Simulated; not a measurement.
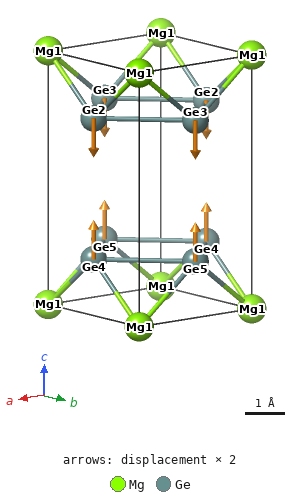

A relaxation of a crystal of MgGe₄ (a generated structure, set up in P4/mmm) (coarse preliminary run). The starting structure is drawn; orange arrows show the displacements (the part carried along by the change of the cell is left out), 2 times their true length.

Style: ball-and-stick. Shown: the cell of the calculation, from a free direction.

These are results of an electronic-structure code, DFT PBE+D3(BJ), scalar-relativistic, plane waves, PAW, not measurements.

The input:
```yaml
crystal:
  lattice:
    - [3.80248369, 0.0, 0.0]
    - [0.0, 3.80248369, 0.0]
    - [0.0, 0.0, 6.80024069]
  atoms:
    - { symbol: Mg, position: [0.0, 0.0, 0.0] }
    - { symbol: Ge, position: [0.0, 0.5, 0.77793134] }
    - { symbol: Ge, position: [0.5, 0.0, 0.77793134] }
    - { symbol: Ge, position: [0.0, 0.5, 0.22206866] }
    - { symbol: Ge, position: [0.5, 0.0, 0.22206866] }
basis:
  ecutwfc: 420
kpoints:
  mp_grid: { grid: [4, 4, 4] }
hamiltonian:
  xc: pbe
  dispersion: d3bj
scf:
  occupations: { method: gaussian, width: 0.1 }
  lower_state_search: "off"
output:
  forces: true
  stress: true
  eigenvalues: true
relax:
  adjacent_minimum: "off"
  f_tol: 0.04
  max_steps: 70
  cell: { stress_tol: 0.4 }
```

Command:
```bash
dft run input.yaml --threads 1 --pin off --max-ram 2560MiB --backend cpu --events-out ev --progress --plain --runs-dir out
```

Which element moves most?

Germanium: up to 0.53 Å, against 0.00 Å for magnesium.

What did the optimiser do to the structure, and how much energy did it gain?

After 7 accepted moves (8 points after the start) the energy has fallen by 609 meV per atom. Largest force component: 1.8 eV/Å at the start, 0.011 eV/Å at the end. The pressure goes from 14.29 to 0.06 GPa. The SCF was repeated once at an unchanged geometry on a basis and grid sized afresh for the cell, which shifted the energy by 0.1 meV per atom at most. The largest moves relative to the cell, 0.53 Å, are those of Ge2, Ge3, Ge4 and Ge5. Ge2 goes along −c. Mg stays in place. The drawn cell changes as follows: a = b 3.802 → 3.931 Å (+3.4 %), c 6.800 → 6.403 Å (−5.8 %); the volume changes by +0.7 %. Among the contacts that change: Ge2–Ge4 3.780 → 2.503 Å, Mg1–Ge2 2.428 → 2.769 Å, Ge2–Ge3 2.689 → 2.780 Å. Among the angles between lasting bonds that change: Mg1–Ge4–Mg1 103.1° → 90.5°, Mg1–Ge4–Ge5 123.6° → 120.1°, Mg1–Ge4–Ge5 56.4° → 59.9°. The space group stays P4/mmm (No. 123).

Limits of the set-up: the k-point mesh may be coarse for a cell with partly filled bands.

Run time: the PBE+D3(BJ) cell relaxation behind this (5 atoms in its input) needed 82 s on one thread of Intel Xeon at 2.5 GHz (Skylake/Cascade Lake), with a peak memory of 0.41 GiB. The host was shared, and the program was a development build.
